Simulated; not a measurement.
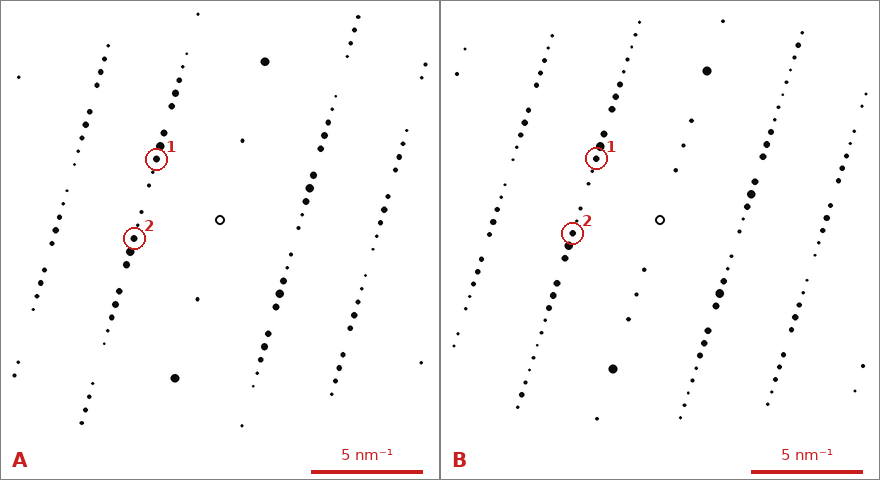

Kinematic electron diffraction patterns (300 kV, B = 0.5 Å², same scale) along [100] of the run's own cell, for the start and the end of one relaxation of CoS with DFT PBE, scalar-relativistic, plane waves, PAW. k mesh 12×12×3. The start is a generated model structure, and the relaxation ends in the nearest stationary point of its symmetry, not necessarily the ground state. Spot 1 is 0 -1 3 and spot 2 is 0 -1 -3 in both.

Start structure:

```yaml
crystal:
  lattice:
    - [3.30087, 0.00000, 0.00000]
    - [-1.65043, 2.85864, 0.00000]
    - [0.00000, 0.00000, 16.17089]
  atoms:
    - { symbol: Co, position: [0.00000, 0.00000, 0.00000] }
    - { symbol: S, position: [0.66667, 0.33333, 0.08333] }
    - { symbol: Co, position: [0.33333, 0.66667, 0.16667] }
    - { symbol: S, position: [0.00000, 0.00000, 0.25000] }
    - { symbol: Co, position: [0.66667, 0.33333, 0.33333] }
    - { symbol: S, position: [0.33333, 0.66667, 0.41667] }
    - { symbol: Co, position: [0.00000, 0.00000, 0.50000] }
    - { symbol: S, position: [0.33333, 0.66667, 0.58333] }
    - { symbol: Co, position: [0.66667, 0.33333, 0.66667] }
    - { symbol: S, position: [0.00000, 0.00000, 0.75000] }
    - { symbol: Co, position: [0.33333, 0.66667, 0.83333] }
    - { symbol: S, position: [0.66667, 0.33333, 0.91667] }
```

Which pattern belongs to the start structure, and which to the relaxed one?

Answer. A is the start: its cell gives d(1) = 2.525 Å, d(2) = 2.525 Å and an angle of 55.9°. B is the relaxed structure, with d(1) = 2.511 Å (-0.6 %), d(2) = 2.511 Å (-0.6 %) and 52.5°.

Name reflections whose intensity changes strongly on relaxation.

Answer. 0 0 8, 0 0 4 come into sight.

What did the relaxation do to the structure and the energy?

Answer. The volume changed by +1.0 % to 12.84 Å³ an atom; with the mean shift removed, the atoms moved by up to 0.10 Å relative to the cell; the space group stayed P6_3/mmc (No. 194); the free energy fell by 32 meV an atom. Relaxed cell: a = 3.234 Å, b = 3.234 Å, c = 17.019 Å, α = 90.00°, β = 90.00°, γ = 120.00°.

Cost: a run of the PBE cell relaxation behind this (12 atoms in its input) took 1.7 min of wall time on 2 threads of Intel Xeon 6975P-C (Granite Rapids). Launch command: `dft run input.yaml --threads 2 --pin off --max-ram 4096MiB --backend cpu --events-out ev --progress --plain --runs-dir out`. The host was shared, and the program was a development build.
